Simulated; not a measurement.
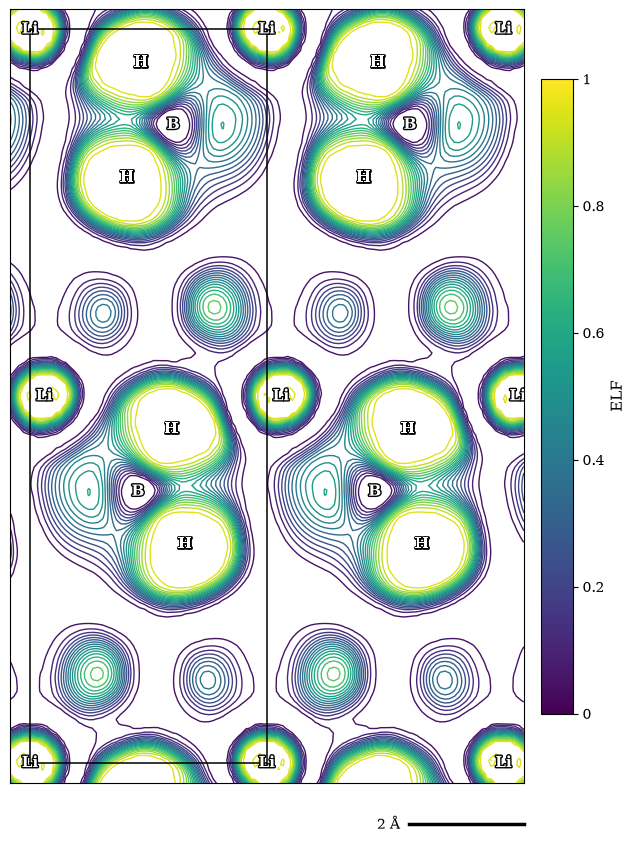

*LiBH4. Electron localisation function on the (101) plane of the conventional cell.*

Space group Cc; a structure generated by program, which may or may not match a known phase.

These are results of an electronic-structure code, DFT PBE, scalar-relativistic, plane waves, PAW, not measurements.

In a PAW calculation such maps are meaningful between the atoms, not at the nuclei.

Interpret the plot.

- Atoms in the plane: Li, B and H.
- B–H (1.22 Å): the ELF climbs to about 1 towards the hydrogen, as it does in any bond to H; an ordinary covalent bond to hydrogen.
- Li–H (2.00 Å): the ELF climbs to about 1 towards the hydrogen.
- The features right at Li lie inside the PAW spheres, where the map follows smoothed inner orbitals and isn't to be read closely.

Metal or insulator at this level of theory?

It is gapped, with a Kohn–Sham gap of 6.5 eV on the k-point mesh, an upper bound to the gap of this method.

Cost: the PBE cell relaxation behind this (12 atoms in its input) took 11 s of wall time on 4 threads of Arm Neoverse V2, with a peak memory of 0.43 GiB. The host was shared, and the program was a development build.
